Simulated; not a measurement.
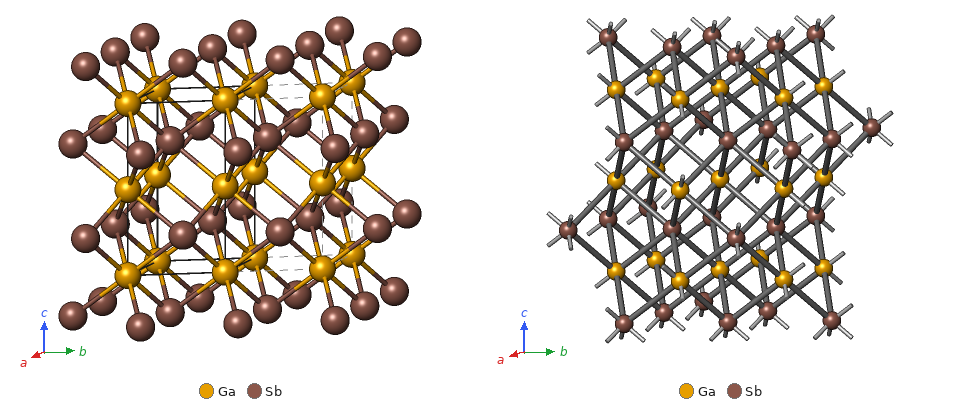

Left: the structure. Right: its underlying net. Nodes are coloured by element. Short stubs are edges that leave the cut-out.

GaSb (space group P6_3/mmc, No. 194): the input geometry of an electronic-structure calculation (not necessarily at equilibrium); the starting structure was generated, so it need not be a known form of this composition.

Bonds are taken as Ga–Sb below 3.2 Å; no other contact counts. The graph is simplified in the usual way: terminal and isolated atoms are pruned, two-connected atoms become edges.

The result is a binodal (6,6)-connected, three-periodic net: Sb is a 6-connected node; Ga is a 6-connected node, in the ratio 1:1. It is the nia net, known from NiAs. It is a single net, without interpenetration.

```
node  links  point symbol  coordination sequence
  Sb      6         4⁹·6⁶             6 18 42 74
  Ga      6        4¹²·6³             6 20 42 74
```

Cost: the r2SCAN single point behind this (4 atoms in its input) took 7.1 s on 4 threads of Arm Neoverse N1. The host was shared, and the program was a development build.
